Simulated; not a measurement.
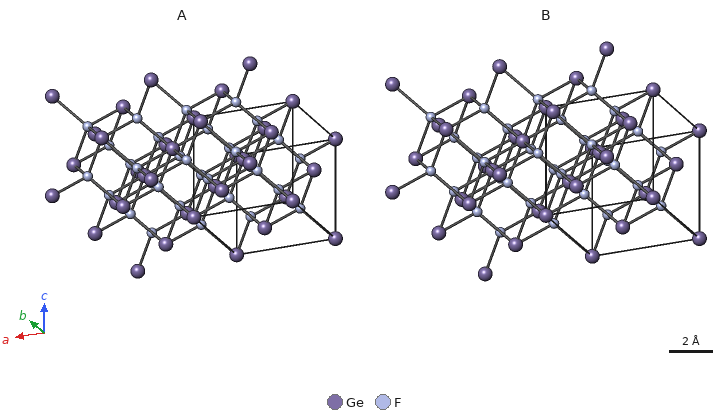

Two geometries of crystalline GeF$_{2}$ (a generated structure, set up in Fm-3m), drawn at one scale. One is the start of a relaxation, the other its converged end. The picture is a ball-and-stick view of the conventional cell (4 times the calculation's cell), repeated 2 × 2 × 1 with one cell outlined, seen from a free direction. Lengths and directions refer to the drawn axes.

Level of theory: DFT, PBE, PAW with the program's default frozen-core files, scalar-relativistic. Set-up: plane-wave cutoff 420 eV; k-point mesh 11 × 11 × 11; occupations fermi dirac; smearing width 0.03 eV; no spin polarisation; cell and atoms relaxed; force threshold 0.005 eV/Å; at most 80 steps.

**Which one is relaxed?**

Structure B is the relaxed one. Case: cell and atoms relaxed from a first guess. No atom moves by more than 0.005 Å relative to the cell. The drawn cell changes as follows: a = b = c 5.111 → 5.541 Å (+8.4 %); the volume changes by +27.4 %. Near-neighbour distances that change, for instance: F–Ge 2.213 → 2.399 Å. The space group stays Fm-3m (No. 225). Over 7 accepted moves (10 points after the start) the energy falls by 0.793 eV per cell of the calculation. All forces vanish by symmetry, so only the cell relaxes. Pressure: 34.50 GPa at the start and 0.00 GPa at the end. The SCF was repeated 3 times at an unchanged geometry on a basis and grid sized afresh for the cell, which shifted the energy by 0.105 eV per cell of the calculation at most.

The run behind this (3 atoms in its input) took 18 s (wall time) on one thread (processor not recorded). The command was `dft run input.yaml --threads 1 --pin off --max-ram 3072MiB --backend cpu --events-out ev --progress --plain --runs-dir out`. The program was a development build.
